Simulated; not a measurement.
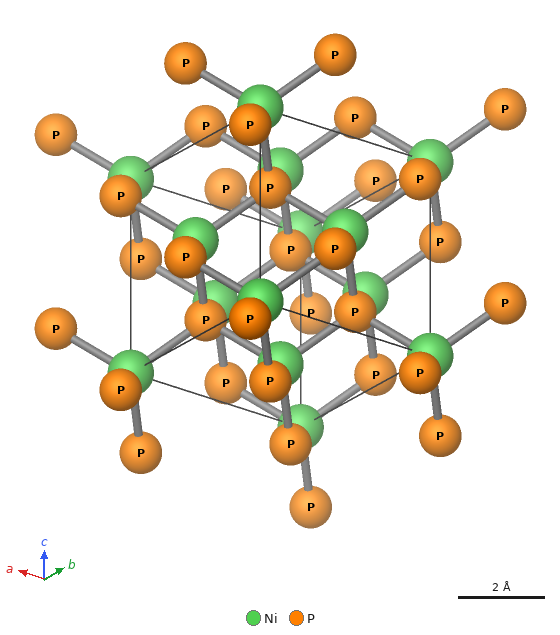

The starting point is crystalline NiP (built on the zincblende type). A ball-and-stick model of the conventional cell (4 times the calculation's cell), seen from a free direction. Lengths and directions refer to the drawn axes.

These are results of DFT r2SCAN, scalar-relativistic, plane waves, PAW, not measurements. (plane-wave cutoff 500 eV; k-point mesh 12 × 12 × 12; occupations gaussian; smearing width 0.05 eV; collinear spin)

Change: The cell is strained by +0.5 % along [1 0 1], −0.5 % along [1 0 −1], none along the third axis (volume 0.0 %), the atoms keeping their fractional coordinates. No relaxation follows.

**Predict the response.**

The energy changes by less than 1 meV per atom. The pressure goes from 0.0 to 0.0 GPa. The principal stresses (compression positive) are 0.5 GPa along [1 0 −1], 0.1 GPa along b, −0.5 GPa along [1 0 1]. The largest forces, 0.11 eV/Å, act on Ni and P; on the Ni atom it points along −b. Both are metals. Among the bonded contacts that change: Ni–P 2.164 → 2.157 to 2.171 Å. The space group (tolerance 0.01 Å) goes from F-43m (No. 216) to Imm2 (No. 44).

Cost: of two timed runs behind this (r2SCAN single point; inputs of 2 atoms), the shorter took 22 s of wall time and the longer 79 s, on 2 threads of Arm Neoverse V2. Launch command: `dft run input.yaml --threads 2 --pin off --max-ram 2662MiB --backend cpu --events-out ev --progress --plain --runs-dir out`. The hosts were shared, and the program was a development build.
